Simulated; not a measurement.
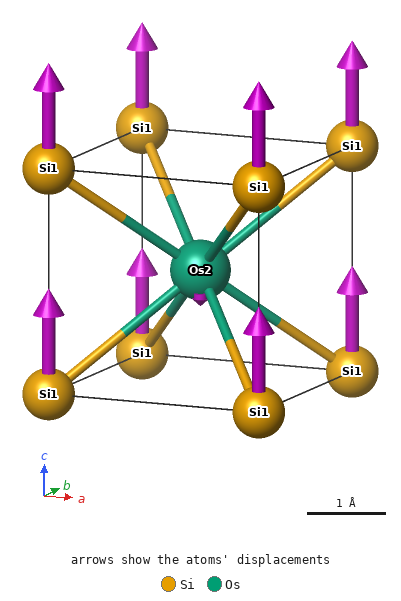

One vibrational mode of solid SiOs (a generated structure) at the zone centre. Displacements are drawn as purple arrows; their common scale and sign are arbitrary. A ball-and-stick model of the cell of the calculation, seen from a free direction.

Theory: DFT PBE, scalar-relativistic, plane waves, PAW. (plane-wave cutoff 420 eV; k-point mesh 18 × 18 × 18; occupations fermi dirac; smearing width 0.15 eV; no spin polarisation)

The frequencies depend somewhat on the k-mesh and the smearing.

What mode is this, and where does it lie in the spectrum?

Answer. This is the T₁u mode (triply degenerate; one member of the set is drawn) at 6.87 THz, the only optical level, infrared-active by symmetry. The Si sublattice moves against the Os sublattice, along c; the kinetic energy is shared as Si 87 %, Os 13 %. In this calculation the crystal has no gap, so free carriers would screen its infrared response.

The PBE phonon run behind this needed 44 s on one thread of Intel Xeon Platinum 8259CL (Skylake/Cascade Lake), with a peak memory of 0.9 GiB. The host was shared with other jobs. The program was a development build.
